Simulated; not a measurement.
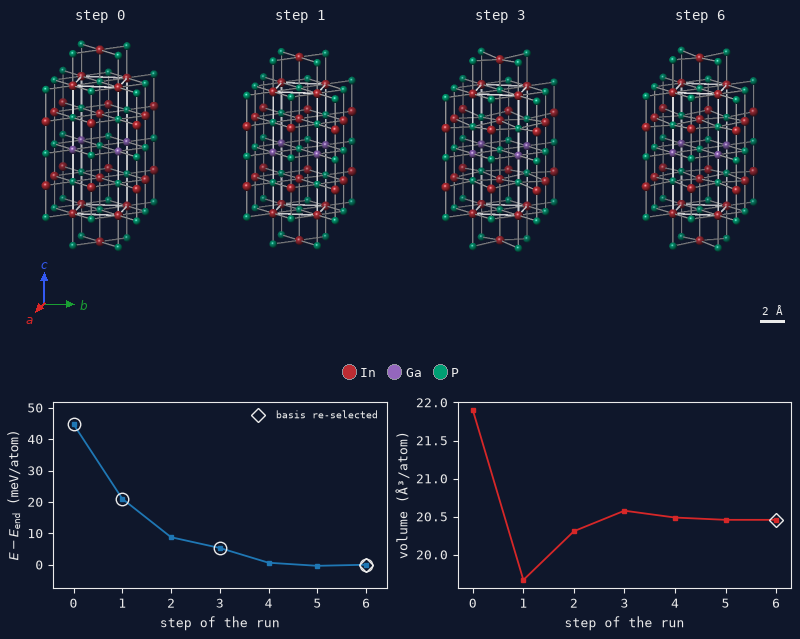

Frames of a relaxation of crystalline In3GaP4 (a generated structure, set up in P4/mmm) (coarse preliminary run), marked on the history of the run. A ball-and-stick model of the cell of the calculation, seen slightly off an axis.

Theory: DFT PBE, scalar-relativistic, plane waves, PAW. Settings: plane-wave cutoff 420 eV; k-point mesh 4 × 4 × 2; occupations gaussian; smearing width 0.1 eV; no spin polarisation; cell and atoms relaxed; force threshold 0.04 eV/Å; at most 70 steps.

**Describe the path.**

The largest moves relative to the cell, 0.20 Å, are those of P atoms. By element the largest moves are P 0.20 Å, In 0.05 Å. Ga stays in place. Cell: a = b 3.957 → 3.931 Å (−0.7 %), c 11.191 → 10.592 Å (−5.4 %). Volume −6.6 %. Among the contacts that change: Ga–P 2.798 → 2.444 Å, In–P 2.798 → 2.600 Å, In–P 2.798 → 2.696 Å, In–P 2.798 → 2.852 Å. Among the angles between lasting bonds that change: P–In–P 180.0° → 173.6°, In–P–In 180.0° → 173.6°, P–In–P 90.0° → 93.2°. The space group stays P4/mmm (No. 123). After 5 accepted moves (6 points after the start) the energy has fallen by 44.8 meV per atom. Largest force component: 0.12 eV/Å at the start, 0.039 eV/Å at the end. Pressure: −4.10 GPa at the start and 0.03 GPa at the end. At 1 point the geometry stayed and the basis and grid were re-selected for the new cell (energy shift of 0.3 meV per atom at most each time). Cost: 61 s on 1 thread of Intel(R) Xeon(R) Processor @ 2.70GHz, with other jobs on the host, peak memory 0.48 GiB. From step 0 to 1: In atoms move most (0.04 Å), volume −10.2 %, energy −23.7 meV per atom. From step 1 to 3: P atoms move most (0.23 Å), volume +4.6 %, energy −15.7 meV per atom. From step 3 to 6: P atoms move most (0.06 Å), volume −0.6 %, energy −5.3 meV per atom.

```tsv
step	E − E(0), meV/atom	largest force component, eV/Å	pressure, GPa	volume, Å³/atom	note
0	0.00	0.1229	-4.10	21.901	
1	-23.75	0.3828	2.95	19.667	
2	-35.99	0.3590	0.24	20.308	
3	-39.41	0.4398	0.26	20.577	
4	-44.11	0.1663	-0.28	20.487	
5	-45.09	0.0389	0.03	20.457	
6	-44.75	0.0388	0.03	20.457	same geometry, new basis
```

Limits of the set-up: the k-point mesh is coarse for a cell with partly filled bands.
